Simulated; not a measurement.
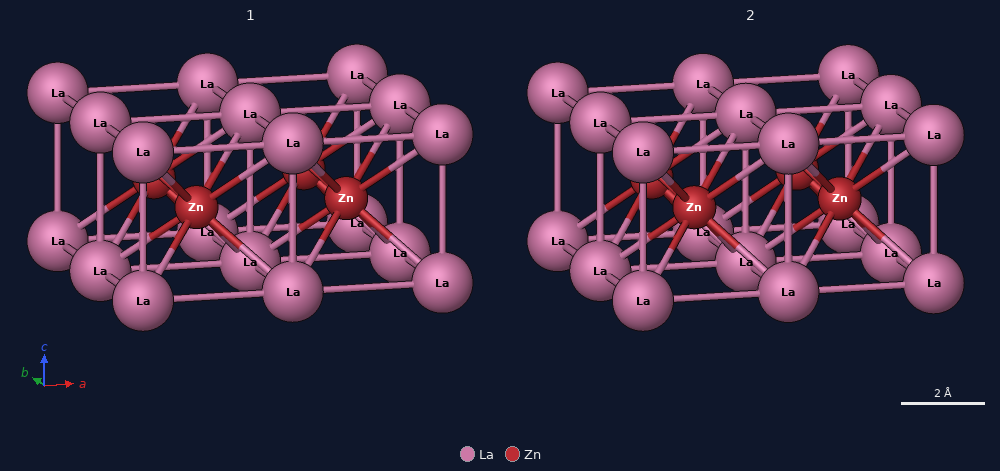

Two geometries of a crystal of LaZn (built on the CsCl type): one is the relaxed structure, the other was perturbed away from it. Style: ball-and-stick. Shown: the cell of the calculation, repeated 2 × 2 × 1 with one cell outlined, slightly off an axis.

Method: DFT PBEsol, scalar-relativistic, plane waves, PAW. Settings: plane-wave cutoff 420 eV; k-point mesh 8 × 8 × 8; occupations gaussian; smearing width 0.05 eV; no spin polarisation.

Question: Which is the distorted one, and what does the distortion cost?

Answer: Structure 1 is the perturbed one. The cell is strained by +3.0 % along a and none across it (volume +3.0 %), the atoms keeping their fractional coordinates. No relaxation follows. It costs 5.1 meV per atom. Pressure: 0.0 GPa before, −1.5 GPa after. The principal stresses (compression positive) are −2.1 GPa along a and −1.2 GPa across it. All forces vanish by symmetry. Both are metals. Some distances before and after: La–La 3.693 → 3.693 to 3.804 Å, La–Zn 3.199 → 3.231 Å. The space group (tolerance 0.01 Å) goes from Pm-3m (No. 221) to P4/mmm (No. 123).

Of two timed runs behind this (PBEsol single point; inputs of 2 atoms), the shorter needed 1.3 s of wall time and the longer 2.1 s, on 4 threads (processor not recorded). The program was a development build.
